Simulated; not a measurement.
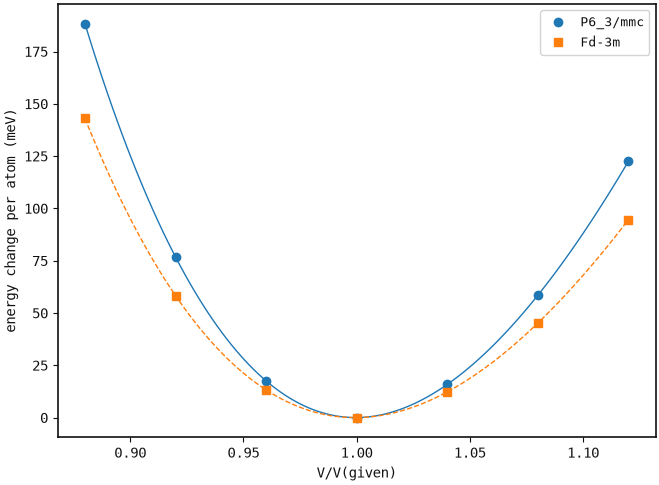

Plotted: energy change per atom against V/V(given), with one curve for each structure, for Fe. Each energy curve has its own zero, so the curves don't rank the structures.

Computed with an electronic-structure code: plane-wave DFT, scalar-relativistic PAW made under PBE with cores redone for the functional, no dispersion; the given relaxed cell is scaled uniformly, energy at zero smearing counts from the unscaled cell, pressure at the given Fermi-Dirac smearing is positive in compression. Level: LDA, spin-polarised.

wave cutoff 420 eV; smearing width 0.05 eV.

Settings that differ: P6_3/mmc: k mesh 17×17×9; Fd-3m: k mesh 13×13×13; V(given) differs: P6_3/mmc 9.55 Å³/atom, Fd-3m 13.43 Å³/atom.

Tabulate the plotted points.

P6_3/mmc:
```tsv
V/V(given)	energy change per atom (meV)
0.88	188
0.92	77
0.96	18
1.00	0
1.04	16
1.08	59
1.12	122
```

Fd-3m:
```tsv
V/V(given)	energy change per atom (meV)
0.88	143
0.92	58
0.96	13
1.00	0
1.04	12
1.08	45
1.12	95
```

Note: search for a lower magnetic state is off.

Run times: 14 timed runs behind this (inputs of 2 atoms) took 4.3 to 22 s of wall time each (median 9.3 s), on 2 threads of Intel Xeon Platinum 8259CL (Skylake/Cascade Lake) or Intel Xeon Platinum 8488C (Sapphire Rapids). The hosts were shared, so the times are rough. The program was a development build.
